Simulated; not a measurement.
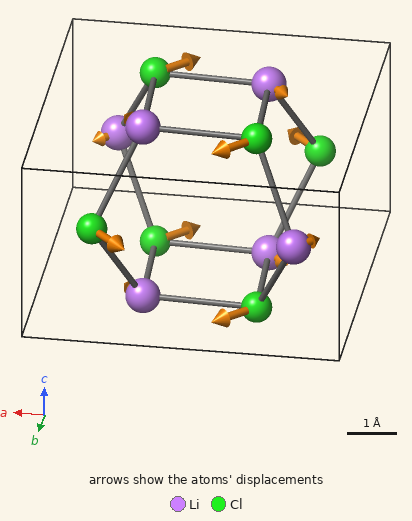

One vibrational mode of a crystal of LiCl (a generated structure) at the zone centre. The orange arrows are the displacements of the atoms (eigenvector over the root of the mass), of arbitrary overall length and sign. The picture is a ball-and-stick view of the cell of the calculation, seen from a free direction.

Computed with DFT PBE, scalar-relativistic, plane waves, PAW.

The input:
```yaml
crystal:
  lattice:
    - [6.6557626158, 0.0, 0.0]
    - [0.0, 6.6557626158, 0.0]
    - [0.0, 0.0, 3.9509480273]
  atoms:
    - { symbol: Li, position: [0.6709604279, 0.6709604279, 0.0] }
    - { symbol: Li, position: [0.8290395721, 0.1709604279, 0.5] }
    - { symbol: Li, position: [0.3290395721, 0.3290395721, 0.0] }
    - { symbol: Li, position: [0.1709604279, 0.8290395721, 0.5] }
    - { symbol: Cl, position: [0.8098347115, 0.8098347115, 0.5] }
    - { symbol: Cl, position: [0.6901652885, 0.3098347115, 0.0] }
    - { symbol: Cl, position: [0.1901652885, 0.1901652885, 0.5] }
    - { symbol: Cl, position: [0.3098347115, 0.6901652885, 0.0] }
basis:
  ecutwfc: 420
kpoints:
  mp_grid: { grid: [4, 4, 6] }
hamiltonian:
  xc: pbe
scf:
  occupations: { method: fixed }
output:
  eigenvalues: true
phonons:
  method: dfpt
  dielectric: true
  rigid_motions: translations
  eigenvectors: true
  qmesh: [1, 1, 2]
  temperatures: { t_max: 1000, t_step: 100 }
  qpath:
    path:
      - [[0.0, 0.0, 0.0], [0.0, 0.5, 0.0], [0.5, 0.5, 0.0], [0.0, 0.0, 0.0], [0.0, 0.0, 0.5], [0.0, 0.5, 0.5], [0.5, 0.5, 0.5], [0.0, 0.0, 0.5]]
      - [[0.0, 0.5, 0.0], [0.0, 0.5, 0.5]]
      - [[0.5, 0.5, 0.0], [0.5, 0.5, 0.5]]
    npoints: 8
```

Launched with:
```bash
dft run input.yaml --threads 1 --pin off --max-ram 2560MiB --backend cpu --events-out ev --progress --plain --runs-dir out
```

Frequencies are those without the non-analytic (LO–TO) term.

Describe the mode and give its frequency.

This is the A₂g mode at 4.39 THz, optical level 5 of 16, counted from below, silent by symmetry (neither infrared- nor Raman-active). Atoms of one kind move against one another, with no net shift of any sublattice; it mainly bends the Cl–Li bonds; the kinetic energy is shared as Cl 97 %, Li 3 %.

The PBE phonon run behind this took 5.3 min (wall time) on one thread of Arm Neoverse V1, with a peak memory of 1.2 GiB. The host was shared, so the time is rough. The program was a development build.
